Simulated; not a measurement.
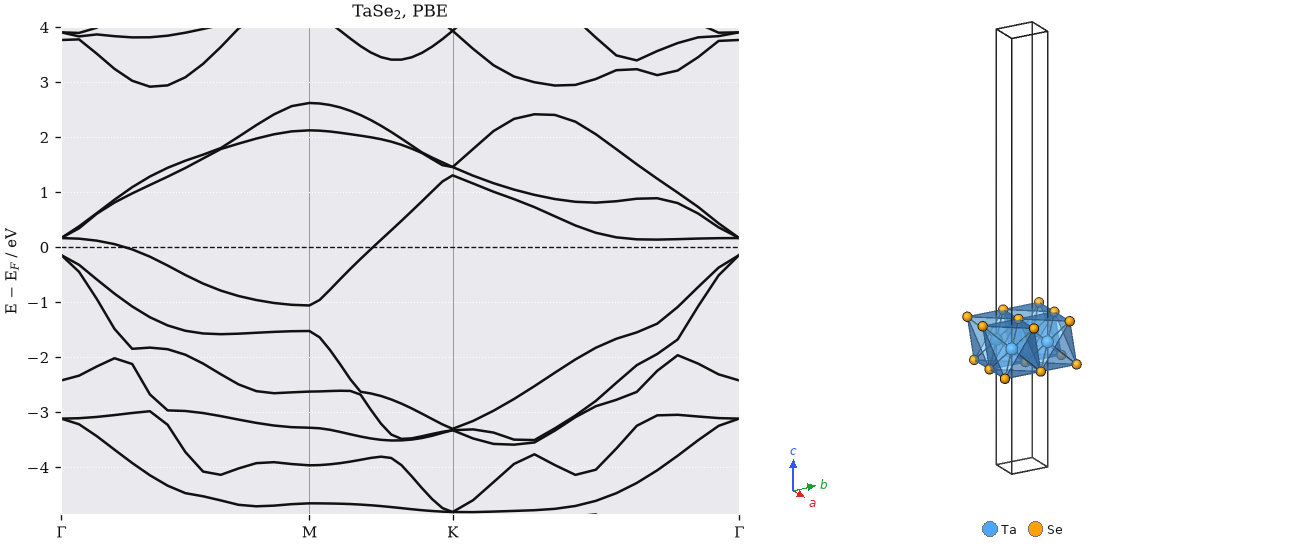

Band structure of TaSe₂ (sheet), 3 atoms in the cell, beside the structure. Computed with an electronic-structure code: DFT PBE, scalar-relativistic, plane waves, PAW, no spin polarisation, 18×18×1 k mesh, 420 eV cutoff. Energies are counted from the Fermi level.

A metal: 1 band crosses the Fermi level along this path. Bands cross the Fermi level on Γ–M and M–K, and not on K–Γ. At M the nearest levels lie 1.06 eV below and 2.12 eV above the Fermi level.

The structure is an invented one, so it need not be a known or stable phase. Spin-orbit coupling is left out, which matters for Ta.

A run of the PBE single point behind this took 95 s of wall time on one thread of Intel Xeon Platinum 8259CL (Skylake/Cascade Lake). Shared host; development build.
